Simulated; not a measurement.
System: ZnSe.

The calculation's input:

```
crystal:
  lattice:
    - [3.9997796039, 0.0, 0.0]
    - [-1.9998898019, 3.4639107465, 0.0]
    - [0.0, 0.0, 6.5694959787]
  atoms:
    - { symbol: Zn, position: [0.3333333333, 0.6666666667, 0.0004654135] }
    - { symbol: Zn, position: [0.6666666667, 0.3333333333, 0.5004654135] }
    - { symbol: Se, position: [0.3333333333, 0.6666666667, 0.3745345865] }
    - { symbol: Se, position: [0.6666666667, 0.3333333333, 0.8745345865] }
kpoints:
  mp_grid: { grid: [12, 12, 4] }
  band_path:
    path:
      - [0.0, 0.0, 0.0]
      - [0.5, 0.0, 0.0]
      - [0.3333333333, 0.3333333333, 0.0]
      - [0.0, 0.0, 0.5]
      - [0.5, 0.0, 0.5]
      - [0.3333333333, 0.3333333333, 0.5]
    npoints: 1
hamiltonian:
  xc: r2scan
scf:
  occupations: { method: fixed }
  n_extra_bands: 5
output:
  forces: true
  stress: true
  eigenvalues: true
  write_density: true
  write_potential: true
  elf: true
  volumetric_format: npy
```

Run with:

```sh
dft run input.yaml --threads 2 --pin off --max-ram 2211MiB --backend cpu --events-out ev --progress --plain --runs-dir out
```

Below, planes, directions and counts refer to the conventional cell (a = 4.00 Å, b = 4.00 Å, c = 6.57 Å, α = 90.00°, β = 90.00°, γ = 120.00°).

Space group P6₃mc; started from the wurtzite prototype, which need not be the ambient phase.

The calculation used DFT, r2SCAN, plane waves, PAW.

### What can the converged valence pseudo-density and electron localisation function tell about the bonding?

Zn–Se (2.45 Å): ρ is about 0.47 e/Å³ halfway; the ELF is about 0.60 at the midpoint.

### Does the calculation make it a metal, or give it a gap?

It is gapped, with a Kohn–Sham gap of 1.9 eV at the computed k-points (the band edges may lie off the mesh, which would make the gap smaller).

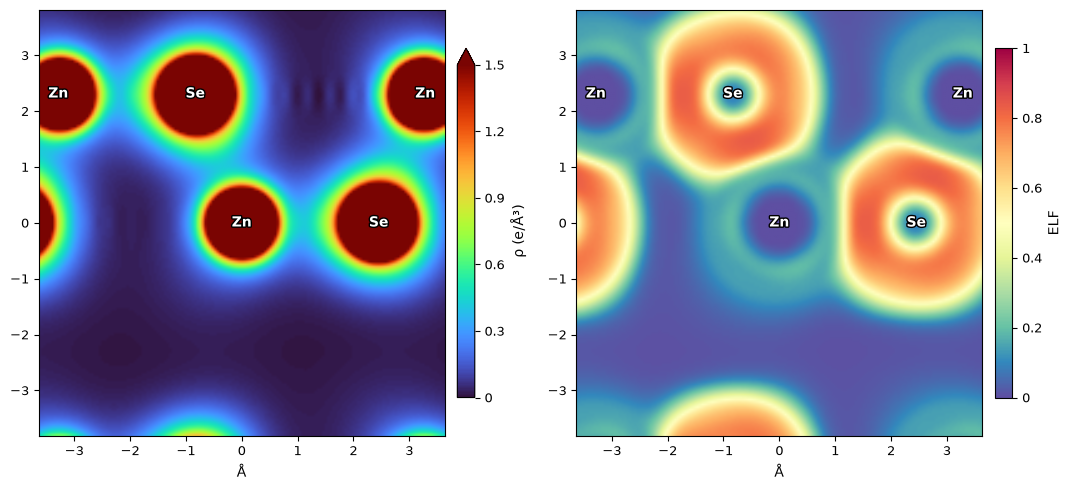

Computed valence pseudo-density and electron localisation function on the (110) plane of the conventional cell, in this order. 

In a PAW calculation such maps are meaningful between the atoms, not at the nuclei.

Timing: the r2SCAN single point behind this (4 atoms in its input) took 11 s of wall time on 2 threads of Intel Xeon 6975P-C (Granite Rapids), with a peak memory of 0.63 GiB. The host was shared, and the program was a development build.
